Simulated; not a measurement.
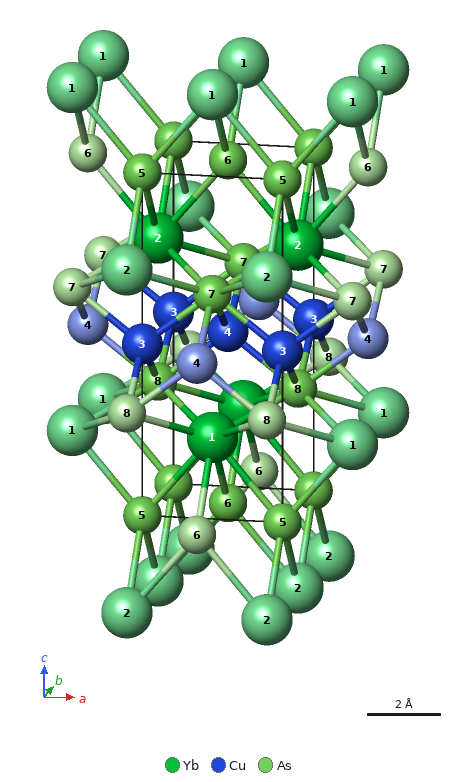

**Figure 1.** The starting structure (ball-and-stick view of the cell of the calculation, seen slightly off an axis; neighbours outside the cell are drawn fainter; atoms are numbered from 1 in the order of the input). An atom can appear more than once, as a periodic image.

**Geometry relaxation, with input and output: YbCuAs$_{2}$ (part 1 of 2)**

- system: YbCuAs$_{2}$ (8 atoms in the cell)
- method: DFT PBE, scalar-relativistic, plane waves, PAW, no spin polarisation

The structure was built on a prototype by a generator; it need not be a known phase. Figures and captions count atoms from 1; the log counts them from 0 in places.

## Input file
```yaml
crystal:
  lattice:
    - [3.9471226315, 0.0, 0.0]
    - [0.0, 3.9471226315, 0.0]
    - [0.0, 0.0, 9.6861700231]
  atoms:
    - { symbol: Yb, position: [0.5, 0.0, 0.2374978651] }
    - { symbol: Yb, position: [0.0, 0.5, 0.7625021349] }
    - { symbol: Cu, position: [0.0, 0.0, 0.5] }
    - { symbol: Cu, position: [0.5, 0.5, 0.5] }
    - { symbol: As, position: [0.0, 0.0, 0.0] }
    - { symbol: As, position: [0.5, 0.5, 0.0] }
    - { symbol: As, position: [0.5, 0.0, 0.6557910233] }
    - { symbol: As, position: [0.0, 0.5, 0.3442089767] }
basis:
  ecutwfc: 420
kpoints:
  mp_grid: { grid: [8, 8, 4] }
hamiltonian:
  xc: pbe
scf:
  occupations: { method: gaussian, width: 0.05 }
output:
  forces: true
  stress: true
  eigenvalues: true
  write_density: true
  write_potential: true
  elf: true
  volumetric_format: npy
relax:
  adjacent_minimum: "off"
  f_tol: 0.005
  max_steps: 80
  cell: { stress_tol: 0.05 }
```

Hardware: 8 threads of Arm Neoverse V2, 24 GiB of memory available, shared host.

Command:
```bash
dft run input.yaml --threads 8 --pin off --max-ram 14336MiB --backend cpu --events-out ev --progress --plain --runs-dir out
```

## What the program printed
```
Engine: dft, aarch64-unknown-linux-gnu
Pseudopotentials: kind: paw
Pseudopotential: Yb, paw, valence charge 24, recommended cutoff 420 eV (normal), Yb.paw
Pseudopotential: Cu, paw, valence charge 19, recommended cutoff 420 eV (normal), Cu.paw
Pseudopotential: As, paw, valence charge 15, recommended cutoff 420 eV (normal), As.paw
Functional definition: PBE
  parameter kappa = 0.804
  parameter beta = 0.06672455060314922
  exchange = pbe_x(kappa = kappa, mu = beta*pi^2/3)
  correlation = pbe_c(beta = beta)
Crystal: 8 atoms, lattice volume = 150.908 Å³
Basis set: ecut = 420 eV, 2961 PW (Γ), exchange–correlation on 54×54×144 points (8 copies of the dense FFT grid, shifted against one another)
Bands: 88, of which v1, the nominal top of the filled ones, is band 73 counted from 1 (72 counted from 0)
Symmetry: 16 space group operations
Space group: P4/nmm (ITA 129), of the structure as read, at distance tolerance 5.3e-5 Å
k-points: 45 of 256
Non-local potential: Yb, projectors of the file, l = 0: 3, l = 1: 2, l = 2: 2, l = 3: 3
Non-local potential: Cu, projectors of the file, l = 0: 3, l = 1: 2, l = 2: 3, l = 3: 1
Non-local potential: As, projectors of the file, l = 0: 2, l = 1: 2, l = 2: 3, l = 3: 1
PAW form: soft (Blöchl's): semilocal exchange-correlation on the pseudo side does not see the compensation charge
PAW one-centre angular grid: Yb, 590 points (default); XC on 64 Gauss nodes
PAW one-centre angular grid: Cu, 590 points (default); XC on 64 Gauss nodes
PAW one-centre angular grid: As, 590 points (default); XC on 64 Gauss nodes
Initial density: superposition of atomic densities (neutral atoms: chi_scale 0, normalization atom), corrected by the library's trained network
Initial wavefunctions: pseudopotential atomic-orbital guess
Functional: x = pbe(κ = 0.804, μ = 0.2195149727645171), c = pbe(β = 0.06672455060314922)
SCF iter   1: F=—  HF=-60270.269816 eV  |F-HF|=—  |Δ(HF+E_count)|=         —  Δρ=1.22e-2  dr2=2.43e-1  ethr=1.77e-3  ⟨swp⟩=5.1  Hψ=16066  notcnv=0  defer=194
preconditioner: auto → Kerker (q_TF=auto, 2.713 Å⁻¹)  [metal: Δε(μ)=0.016 eV  Ē_g=9.927 eV  σ=0.050 eV  W_gap=0.18  n_scr=56 (ndim 8)  ℏωp=28.0 eV  f_vac=0.002  D(μ)=5.31/eV (n_scr^D=46)]
SCF iter   2: F=—  HF=-60270.256917 eV  |F-HF|=—  |Δ(HF+E_count)|=   1.29e-2  Δρ=5.04e-3  dr2=5.13e-2  ethr=1.67e-4  ⟨swp⟩=2.0  Hψ=5761  notcnv=0  defer=272
SCF iter   3: F=—  HF=-60270.252885 eV  |F-HF|=—  |Δ(HF+E_count)|=   4.03e-3  Δρ=1.39e-3  dr2=7.79e-3  ethr=3.51e-5  ⟨swp⟩=1.8  Hψ=4075  notcnv=0  defer=272
SCF iter   4: F=—  HF=-60270.252346 eV  |F-HF|=—  |Δ(HF+E_count)|=   5.39e-4  Δρ=4.07e-4  dr2=1.37e-3  ethr=5.34e-6  ⟨swp⟩=2.0  Hψ=5627  notcnv=0  defer=272
SCF iter   5: F=—  HF=-60270.252359 eV  |F-HF|=—  |Δ(HF+E_count)|=   1.26e-5  Δρ=1.35e-4  dr2=3.37e-4  ethr=9.41e-7  ⟨swp⟩=2.0  Hψ=5591  notcnv=0  defer=272
SCF iter   6: F=—  HF=-60270.252354 eV  |F-HF|=—  |Δ(HF+E_count)|=   4.26e-6  Δρ=9.00e-5  dr2=3.25e-5  ethr=2.31e-7  ⟨swp⟩=2.0  Hψ=6273  notcnv=0  defer=272
SCF iter   7: F=—  HF=-60270.252344 eV  |F-HF|=—  |Δ(HF+E_count)|=   1.07e-5  Δρ=5.33e-5  dr2=1.51e-5  ethr=2.22e-8  ⟨swp⟩=2.0  Hψ=6733  notcnv=0  defer=272
SCF iter   8: F=—  HF=-60270.252343 eV  |F-HF|=—  |Δ(HF+E_count)|=   3.83e-7  Δρ=4.79e-5  dr2=2.56e-6  ethr=1.04e-8  ⟨swp⟩=2.4  Hψ=7136  notcnv=0  defer=272
SCF iter   9: F=—  HF=-60270.252342 eV  |F-HF|=—  |Δ(HF+E_count)|=   9.41e-7  Δρ=1.05e-5  dr2=4.04e-7  ethr=1.75e-9  ⟨swp⟩=2.0  Hψ=6867  notcnv=0  defer=272
SCF iter  10: F=—  HF=-60270.252342 eV  |F-HF|=—  |Δ(HF+E_count)|=   2.70e-7  Δρ=9.14e-6  dr2=1.57e-7  ethr=6.85e-11  ⟨swp⟩=16.2  Hψ=42965  notcnv=0
SCF iter  11: F=-60270.252342 eV  HF=-60270.252342 eV  |F-HF|=1.30e-8  |Δ(HF+E_count)|=   3.95e-8  Δρ=2.41e-6  dr2=1.66e-8  ethr=6.85e-11  ⟨swp⟩=9.0  Hψ=29233  notcnv=0
SCF 1 converged in 11 iterations: F = -60270.252342 eV  dr2 = 1.66e-8
  greatest PAW one-centre occupation: 1.000 electrons in one spin orbital (limit 2), on the Cu atom at site 3 (counted from 0), in its partial waves of l = 0
relax step   1: F+E_penalty+E_count = -60270.25234194 eV  Δ(F+E_penalty+E_count) = +0.000e0 eV  max|allowed force component| = 6.509e-2 eV/Å  Δτ_max = 0.0000 Å  P = -0.090 GPa  Ω = 150.908 Å³  (11 SCF iters, dr2 threshold 1.00e-7 eV, accepted)
Crystal: 8 atoms, lattice volume = 150.322 Å³
Initial density: handed on by an earlier stage of this run
Initial wavefunctions: those handed on with the density
iter 1 solved again at ethr=5.74e-6 eV; its pass at ethr=3.10e-3 eV (dr2=8.38e-3 eV) is discarded
SCF iter   1: F=—  HF=-60270.254706 eV  |F-HF|=—  |Δ(HF+E_count)|=         —  Δρ=1.30e-3  dr2=8.41e-3  ethr=5.74e-6  ⟨swp⟩=2.5  Hψ=15041  notcnv=0
preconditioner: auto → Kerker (q_TF=auto, 2.715 Å⁻¹)  [metal: Δε(μ)=0.021 eV  Ē_g=9.894 eV  σ=0.050 eV  W_gap=0.23  n_scr=56 (ndim 8)  ℏωp=28.1 eV  f_vac=0.003  D(μ)=6.01/eV (n_scr^D=56)]
SCF iter   2: F=—  HF=-60270.254186 eV  |F-HF|=—  |Δ(HF+E_count)|=   5.20e-4  Δρ=6.99e-4  dr2=4.78e-3  ethr=5.74e-6  ⟨swp⟩=1.7  Hψ=4012  notcnv=0
SCF iter   3: F=—  HF=-60270.253678 eV  |F-HF|=—  |Δ(HF+E_count)|=   5.08e-4  Δρ=2.09e-4  dr2=7.99e-4  ethr=3.28e-6  ⟨swp⟩=1.7  Hψ=4155  notcnv=0
SCF iter   4: F=—  HF=-60270.253577 eV  |F-HF|=—  |Δ(HF+E_count)|=   1.01e-4  Δρ=1.40e-4  dr2=1.09e-4  ethr=5.47e-7  ⟨swp⟩=2.0  Hψ=5811  notcnv=0
SCF iter   5: F=—  HF=-60270.253570 eV  |F-HF|=—  |Δ(HF+E_count)|=   7.50e-6  Δρ=9.60e-5  dr2=1.98e-5  ethr=7.46e-8  ⟨swp⟩=2.0  Hψ=5878  notcnv=0
SCF iter   6: F=—  HF=-60270.253566 eV  |F-HF|=—  |Δ(HF+E_count)|=   3.59e-6  Δρ=3.04e-5  dr2=3.22e-6  ethr=1.36e-8  ⟨swp⟩=2.0  Hψ=6718  notcnv=0
SCF iter   7: F=—  HF=-60270.253567 eV  |F-HF|=—  |Δ(HF+E_count)|=   3.57e-7  Δρ=2.82e-5  dr2=9.70e-7  ethr=2.20e-9  ⟨swp⟩=2.0  Hψ=6586  notcnv=0
SCF iter   8: F=—  HF=-60270.253566 eV  |F-HF|=—  |Δ(HF+E_count)|=   2.34e-7  Δρ=2.17e-5  dr2=8.52e-7  ethr=6.64e-10  ⟨swp⟩=2.1  Hψ=7220  notcnv=0
SCF iter   9: F=-60270.253566 eV  HF=-60270.253566 eV  |F-HF|=2.15e-7  |Δ(HF+E_count)|=   5.00e-8  Δρ=7.41e-6  dr2=1.46e-7  ethr=1.81e-10  ⟨swp⟩=9.1  Hψ=32867  notcnv=0
SCF 2 converged in 9 iterations: F = -60270.253566 eV  dr2 = 1.46e-7
relax step   2: F+E_penalty+E_count = -60270.25356602 eV  Δ(F+E_penalty+E_count) = -1.224e-3 eV  max|allowed force component| = 3.612e-2 eV/Å  Δτ_max = 0.0161 Å  P = +0.125 GPa  Ω = 150.322 Å³  energy of the carried Pulay correction = +1.547e-4 eV  (9 SCF iters, dr2 threshold 2.65e-7 eV, accepted)
Crystal: 8 atoms, lattice volume = 150.496 Å³
iter 1 solved again at ethr=4.44e-7 eV; its pass at ethr=3.10e-3 eV (dr2=6.48e-4 eV) is discarded
SCF iter   1: F=—  HF=-60270.253946 eV  |F-HF|=—  |Δ(HF+E_count)|=         —  Δρ=3.84e-4  dr2=6.38e-4  ethr=4.44e-7  ⟨swp⟩=2.4  Hψ=15666  notcnv=0
preconditioner: auto → Kerker (q_TF=auto, 2.715 Å⁻¹)  [metal: Δε(μ)=0.009 eV  Ē_g=9.891 eV  σ=0.050 eV  W_gap=0.11  n_scr=56 (ndim 8)  ℏωp=28.1 eV  f_vac=0.003  D(μ)=5.90/eV (n_scr^D=56)]
SCF iter   2: F=—  HF=-60270.253910 eV  |F-HF|=—  |Δ(HF+E_count)|=   3.53e-5  Δρ=1.87e-4  dr2=4.12e-4  ethr=4.37e-7  ⟨swp⟩=1.1  Hψ=3970  notcnv=0
SCF iter   3: F=—  HF=-60270.253874 eV  |F-HF|=—  |Δ(HF+E_count)|=   3.63e-5  Δρ=9.02e-5  dr2=9.81e-5  ethr=2.82e-7  ⟨swp⟩=1.1  Hψ=3973  notcnv=0
SCF iter   4: F=—  HF=-60270.253856 eV  |F-HF|=—  |Δ(HF+E_count)|=   1.76e-5  Δρ=7.81e-5  dr2=1.76e-5  ethr=6.72e-8  ⟨swp⟩=2.0  Hψ=5619  notcnv=0
SCF iter   5: F=—  HF=-60270.253853 eV  |F-HF|=—  |Δ(HF+E_count)|=   3.74e-6  Δρ=2.05e-5  dr2=1.33e-6  ethr=1.21e-8  ⟨swp⟩=1.9  Hψ=4678  notcnv=0
SCF iter   6: F=—  HF=-60270.253853 eV  |F-HF|=—  |Δ(HF+E_count)|=   4.49e-8  Δρ=8.92e-6  dr2=3.54e-7  ethr=9.09e-10  ⟨swp⟩=2.0  Hψ=6865  notcnv=0
SCF iter   7: F=-60270.253853 eV  HF=-60270.253853 eV  |F-HF|=3.89e-8  |Δ(HF+E_count)|=   7.03e-8  Δρ=6.12e-6  dr2=6.41e-8  ethr=5.59e-11  ⟨swp⟩=8.9  Hψ=32813  notcnv=0
SCF 3 converged in 7 iterations: F = -60270.253853 eV  dr2 = 6.41e-8
relax step   3: F+E_penalty+E_count = -60270.25385255 eV  Δ(F+E_penalty+E_count) = -2.865e-4 eV  max|allowed force component| = 1.172e-3 eV/Å  Δτ_max = 0.0064 Å  P = +0.006 GPa  Ω = 150.496 Å³  energy of the carried Pulay correction = +1.087e-4 eV  (7 SCF iters, dr2 threshold 8.15e-8 eV, accepted)
Initial wavefunctions: pseudopotential atomic-orbital guess (no wavefunctions were taken with the density)
iter 1 solved again at ethr=8.04e-10 eV; its pass at ethr=3.10e-3 eV (dr2=1.17e-6 eV) is discarded
SCF iter   1: F=—  HF=-60270.253753 eV  |F-HF|=—  |Δ(HF+E_count)|=         —  Δρ=7.05e-6  dr2=6.50e-8  ethr=8.04e-10  ⟨swp⟩=5.9  Hψ=32567  notcnv=0
preconditioner: auto → Kerker (q_TF=auto, 2.715 Å⁻¹)  [metal: Δε(μ)=0.011 eV  Ē_g=9.891 eV  σ=0.050 eV  W_gap=0.13  n_scr=56 (ndim 8)  ℏωp=28.1 eV  f_vac=0.003  D(μ)=5.93/eV (n_scr^D=56)]
SCF iter   2: F=—  HF=-60270.253757 eV  |F-HF|=—  |Δ(HF+E_count)|=   3.51e-6  Δρ=3.70e-6  dr2=4.08e-8  ethr=4.45e-11  ⟨swp⟩=2.0  Hψ=6640  notcnv=0
SCF iter   3: F=—  HF=-60270.253757 eV  |F-HF|=—  |Δ(HF+E_count)|=  3.35e-10  Δρ=2.34e-6  dr2=2.23e-8  ethr=2.80e-11  ⟨swp⟩=1.4  Hψ=3980  notcnv=0
SCF iter   4: F=—  HF=-60270.253757 eV  |F-HF|=—  |Δ(HF+E_count)|=  6.98e-10  Δρ=1.55e-6  dr2=8.92e-9  ethr=1.53e-11  ⟨swp⟩=2.0  Hψ=5630  notcnv=0
SCF iter   5: F=—  HF=-60270.253757 eV  |F-HF|=—  |Δ(HF+E_count)|=  3.49e-10  Δρ=5.48e-7  dr2=2.10e-9  ethr=6.11e-12  ⟨swp⟩=2.0  Hψ=6237  notcnv=0
SCF iter   6: F=—  HF=-60270.253757 eV  |F-HF|=—  |Δ(HF+E_count)|=  3.13e-10  Δρ=2.75e-7  dr2=5.95e-10  ethr=1.43e-12  ⟨swp⟩=2.0  Hψ=5873  notcnv=0
SCF iter   7: F=—  HF=-60270.253757 eV  |F-HF|=—  |Δ(HF+E_count)|=  3.64e-11  Δρ=1.48e-7  dr2=1.25e-10  ethr=1.00e-12  ⟨swp⟩=1.3  Hψ=3982  notcnv=0
SCF iter   8: F=-60270.253757 eV  HF=-60270.253757 eV  |F-HF|=1.46e-11  |Δ(HF+E_count)|=  1.46e-11  Δρ=5.11e-8  dr2=7.05e-12  ethr=1.00e-12  ⟨swp⟩=7.0  Hψ=22706  notcnv=0
SCF 4 converged in 8 iterations: F = -60270.253757 eV  dr2 = 7.05e-12
relax step   4: F+E_penalty+E_count = -60270.25375686 eV  Δ(F+E_penalty+E_count) = +9.569e-5 eV  max|allowed force component| = 1.163e-3 eV/Å  Δτ_max = 0.0000 Å  P = +0.005 GPa  Ω = 150.496 Å³  stress off target by 2.28e-2 GPa  SCF on the basis re-selected at this cell (its energy is not comparable with the rows above)  (8 SCF iters)
```

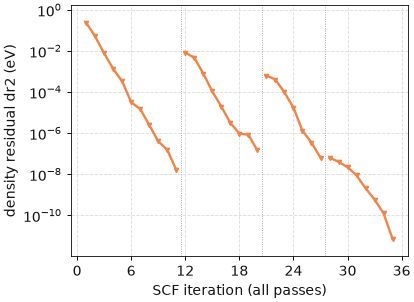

**Figure 2.** Convergence of the self-consistent field: density residual dr2 against the SCF iteration. The dotted lines part the SCF passes of the relaxation: geometry steps, rejected trials and re-solves on a re-selected basis. The passes take 11, 9, 7 and 8 iterations.

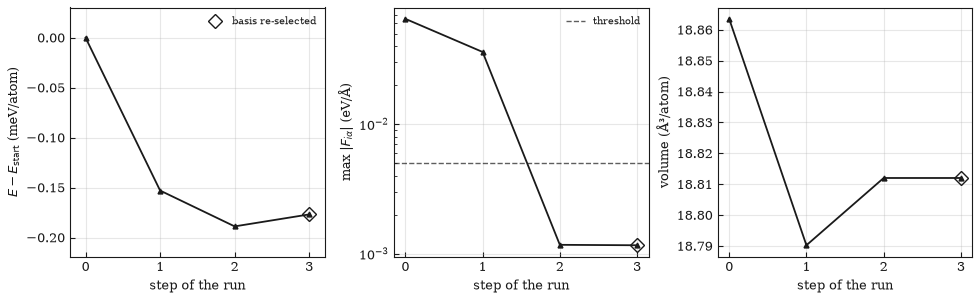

**Figure 3.** Progress of the relaxation, step by step (the first geometry is step 0 here and step 1 in the log). The energy falls by 0.2 meV per atom in 2 geometry steps. Largest force component: 0.065 eV/Å at the start, 0.0012 eV/Å at the end. Pressure: −0.09 GPa at the start and 0.01 GPa at the end. The largest moves relative to the cell, 0.010 Å, are those of As7 and As8. Largest moves by element: As 0.010 Å, Yb 0.010 Å. Cu stays in place. The volume changes by −0.3 %, with a = b 3.947 → 3.943 Å (−0.1 %), c 9.686 → 9.678 Å (−0.1 %). Distances before and after: Yb1–As8 2.976 → 2.967 Å, Yb1–As5 3.031 → 3.036 Å, Cu3–As7 2.484 → 2.488 Å. The space group stays P4/nmm (No. 129). A last SCF at the same geometry on a re-selected plane-wave basis shifts the energy by +0.0 meV per atom. (Atoms are counted from 1 in the order of the input.)

```
basis re-selected at this cell: Δ(F+E_penalty+E_count) = +9.569e-5 eV, ΔP = -0.000 GPa vs the last step (what re-selecting the basis moved, of the pressure what is left beyond the Pulay correction that the steps carried, after the strain that the cell walked since its last selection, with what the two solves' SCF thresholds leave and, on support functions, any second-order correction that the steps lacked; it is no measure of the basis error at this ecutwfc). This SCF's stress stands 2.28e-2 GPa from its target on what of the cell is left free (relax.cell.stress_tol is 5.00e-2 GPa) and its largest allowed force component is 1.16e-3 eV/Å (relax.f_tol is 5.00e-3 eV/Å): within both
SCF converged after 8 iterations
Free energy (F): -60270.253757 eV
Harris-Foulkes:  -60270.253757 eV  (|F-HF|=1.46e-11)
Internal energy: -60270.246347 eV  (E = F + TS)
E sigma→0 (E₀):  -60270.250052 eV
Entropy (-TS):   -0.007410 eV (-0.926 meV/atom)
Fermi energy:    13.736758 eV
--- Per-component energies (eV) ---
  E_band       = -1394.429863
  E_kinetic    = 1735.786885
  E_local      = -28346.931837  (includes V_loc(G=0)·N_el)
  E_nonlocal   = -826.047605
  E_hartree    = 13365.937798
  E_xc         = -831.352237
  E_vxc        = -966.715927  (∫ρ·V_xc dr)
  E_paw        = -25362.010410  (= ΣΔE_a)
  E_vpaw       = 277.602199  (= ΣTr[D̂ρ^β])
  E_aug_tail   = 0.000593  (compensation charges beyond the density's cutoff)
  E_ewald      = -20005.629535
  E_smearing   = -0.007410  (= −TS)
  E_closure    = 0.000000  (closes the sum)
  Σ components = -60270.253757   (vs F -60270.253757, Δ=0.00e0)
```

Cost: the PBE cell relaxation behind this (8 atoms in its input) took 29 s of wall time on 8 threads of Arm Neoverse V2. The machine was shared, and the program was a development build.
